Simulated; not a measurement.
# SnO$_{2}$: what the fields show

Input file:

```
crystal:
  lattice:
    - [-1.8168034284, 1.8199757306, 2.5716519009]
    - [1.8168034284, -1.8199757306, 2.5716519009]
    - [1.8168034284, 1.8199757306, -2.5716519009]
  atoms:
    - { symbol: Sn, position: [0.5, 0.5, 0.0] }
    - { symbol: O, position: [0.2499594463, 0.7499594463, 0.5] }
    - { symbol: O, position: [0.7500405537, 0.2500405537, 0.5] }
basis:
  ecutwfc: 420
kpoints:
  mp_grid: { grid: [18, 18, 18] }
  band_path:
    path:
      - [[0.0, 0.0, 0.0], [0.5, 0.5, -0.5], [0.37477613, 0.62522387, -0.37477613]]
      - [[-0.37477613, 0.37477613, 0.37477613], [0.0, 0.0, 0.0], [0.37521226, -0.37521226, 0.37521226]]
      - [[0.62478774, 0.37521226, -0.37521226], [0.5, 0.5, -0.5]]
      - [[0.0, 0.0, 0.0], [0.0, 0.5, 0.0], [0.25, 0.25, 0.25], [0.5, 0.0, 0.0], [0.0, 0.0, 0.0], [0.0, 0.0, 0.5], [0.25, 0.25, 0.25]]
    npoints: 14
hamiltonian:
  xc: pbe
scf:
  occupations: { method: gaussian, width: 0.1 }
  n_extra_bands: 7
output:
  forces: true
  stress: true
  eigenvalues: true
  populations: true
  dos: { projected: true, de: 0.02, nscf_kmesh: { grid: [22, 22, 22] } }
  bader: true
  write_density: true
  write_potential: true
  elf: true
  volumetric_format: npy
```

Command:

```sh
dft run input.yaml --threads 1 --pin off --max-ram 2560MiB --backend cpu --events-out ev --progress --plain --runs-dir out
```

Below, planes, directions and counts refer to the conventional cell (a = 5.14 Å, b = 5.14 Å, c = 5.14 Å, α = 90.00°, β = 90.00°, γ = 89.90°).

Space group Fm-3m (the run itself found Immm); a structure generated by program, which may or may not match a known phase.

Level of theory: DFT PBE, scalar-relativistic, plane waves, PAW.

Core electrons are frozen (PAW), and the valence fields are smoothed inside the atomic spheres.

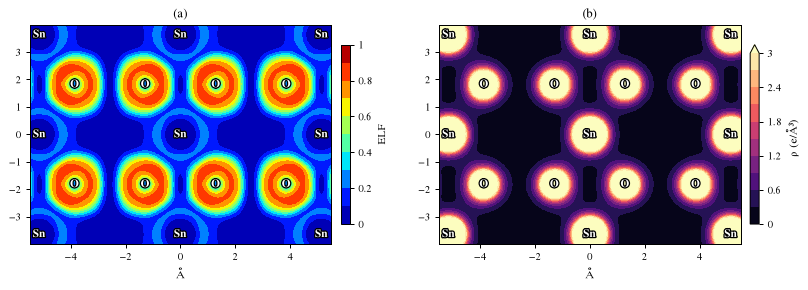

Figure 1. (a) electron localisation function; (b) valence charge density (pseudo) on the (101) plane of the conventional cell.

> Read the bonding off the picture.

- The plane passes through Sn and O nuclei.
- Sn–O (2.23 Å): ρ at the midpoint is about 0.47 e/Å³; the ELF peaks at about 0.85 in the valence shell of O, 0.6 Å from its nucleus, and is about 0.25 at the midpoint: no shared electron pair shows on this line.
- Between the atoms the lowest density in this plane is 0.02 e/Å³.

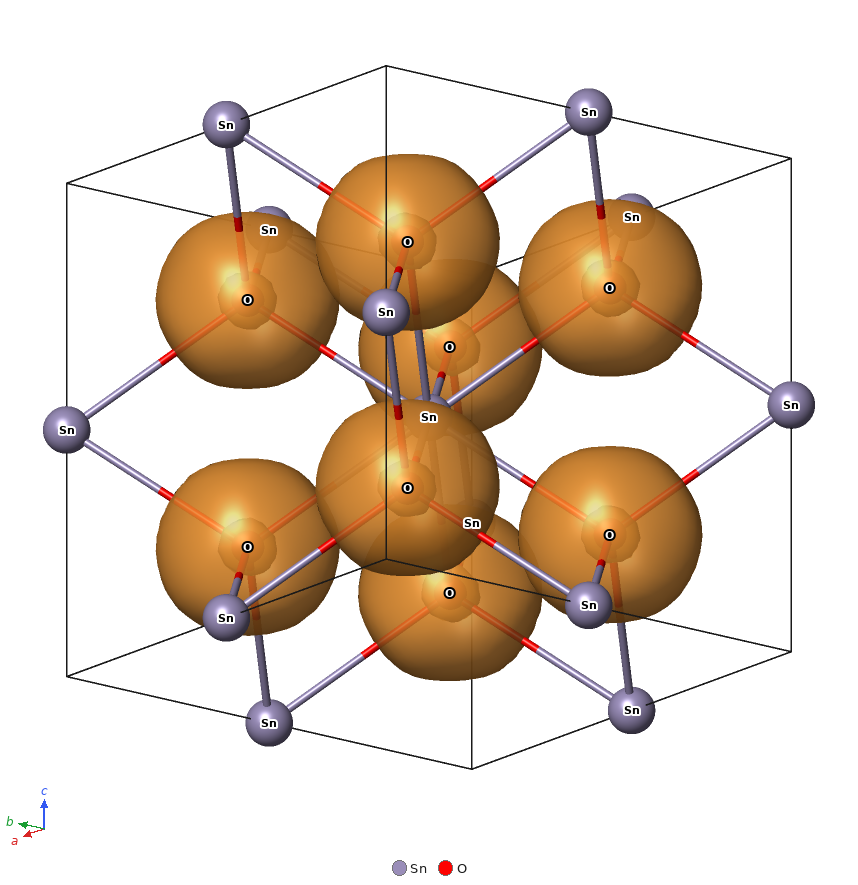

Figure 2. Isosurface of the electron localisation function at 0.6 (orange), seen at an oblique angle. Only the valence region is drawn (cores and ρ < 0.01 e/Å³ removed). Sticks mark near contacts.

> Where are the electrons localised?

The surface consists of eight regions wrapped around O (the valence shell of each), counted in one cell of 12 atoms. Any copies at cell faces, edges or corners count once.

> Metal or insulator at this level of theory?

It is metallic or semimetallic at this level of theory: no gap opens.

> What Bader charges does the calculation give?

Electrons move from Sn towards O. Bader charges: Sn +2.41 and O −1.21 e.

The PBE single point behind this (3 atoms in its input) took 70 s (wall time) on one thread of Arm Neoverse V2, with a peak memory of 0.93 GiB. The host was shared with other jobs. The program was a development build.
